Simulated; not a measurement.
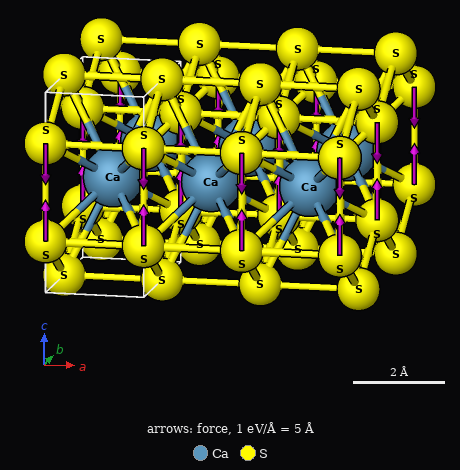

Starting geometry of a crystal of CaS₃ (a generated structure, set up in Pmmm) (coarse preliminary run) with the computed forces as purple arrows. Style: ball-and-stick. Shown: the cell of the calculation, repeated 3 × 2 × 1 with one cell outlined, slightly off an axis.

Method: DFT PBE, scalar-relativistic, plane waves, PAW. Settings: plane-wave cutoff 420 eV; k-point mesh 8 × 4 × 4; occupations gaussian; smearing width 0.1 eV; no spin polarisation; cell and atoms relaxed; force threshold 0.04 eV/Å; at most 70 steps.

Q: Is this structure relaxed? If not, where do the atoms go?

A: It isn't relaxed: the largest force vector, on S atoms, is 0.19 eV/Å. The atoms end up moving mostly along the starting forces (cosine between the two patterns 1.00). After 18 accepted moves (20 points after the start) the energy has fallen by 3471 meV per atom. The largest force component goes from 0.19 to 0.028 eV/Å. Pressure: 161.77 GPa at the start and 0.21 GPa at the end. At 2 points the geometry stayed and the basis and grid were re-selected for the new cell (energy shift of 155 meV per atom at most each time). The largest moves relative to the cell, 0.14 Å, are those of S atoms. Ca stays in place. The drawn cell changes as follows: a 2.227 → 3.701 Å (+66.2 %), b 3.745 → 5.234 Å (+39.8 %), c 4.540 → 4.604 Å (+1.4 %); the volume changes by +135.6 %. Among the contacts that change: S–S 2.227 → 3.701 Å, Ca–Ca 2.227 → 3.701 Å, Ca–S 2.444 → 3.354 Å, S–S 2.203 → 2.928 Å. Bond angles that change, for instance: Ca–S–Ca 127.8° → 102.4°, Ca–S–Ca 126.1° → 145.7°, Ca–S–S 63.0° → 72.8°. The space group stays Pmmm (No. 47). Cost: 34 s on 1 thread of Intel(R) Xeon(R) 6975P-C (Granite Rapids) (shared host), peak memory 0.43 GiB.

Limits of the set-up: the k-point mesh may be coarse for a cell with partly filled bands.
